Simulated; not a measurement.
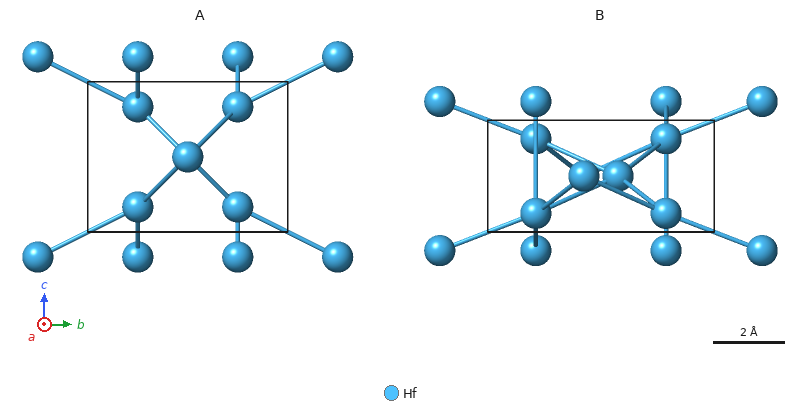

Two geometries of crystalline Hf (built on the random type) (coarse preliminary run), drawn at one scale. One is the start of a relaxation, the other its converged end. The picture is a ball-and-stick view of the cell of the calculation, seen along the a axis.

All numbers below come from DFT PBE, scalar-relativistic, plane waves, PAW. (plane-wave cutoff 420 eV; k-point mesh 3 × 3 × 4; occupations gaussian; smearing width 0.1 eV; no spin polarisation; cell and atoms relaxed; force threshold 0.04 eV/Å; at most 70 steps)

**Which geometry has the lower energy?**

Structure B is the relaxed one. Case: random cell with space group P6_422 (No. 181). The largest moves relative to the cell, 0.48 Å, are those of Hf atoms. The drawn cell changes as follows: a = b 6.519 → 7.379 Å (+13.2 %), c 4.241 → 3.159 Å (−25.5 %); the volume changes by −4.5 %. Near-neighbour distances that change, for instance: Hf–Hf 4.241 → 3.159 Å, Hf–Hf 2.157 → 2.880 Å, Hf–Hf 3.995 → 3.435 Å, Hf–Hf 3.259 → 3.814 Å. Among the angles between lasting bonds that change: Hf–Hf–Hf 98.3° → 72.6°, Hf–Hf–Hf 72.9° → 82.4°, Hf–Hf–Hf 126.9° → 124.4°. The space group stays P6_422 (No. 181). The energy falls by 2490 meV per atom in 9 accepted moves (11 points after the start). The largest force component goes from 11 to 0.00021 eV/Å. The pressure goes from 28.70 to 0.01 GPa. The SCF was repeated twice at an unchanged geometry on a basis and grid sized afresh for the cell, which shifted the energy by 2.4 meV per atom at most. The run took of the order of 3 core-minutes on a shared host.

Limits of the set-up: the k-point mesh may be coarse for a cell with partly filled bands.
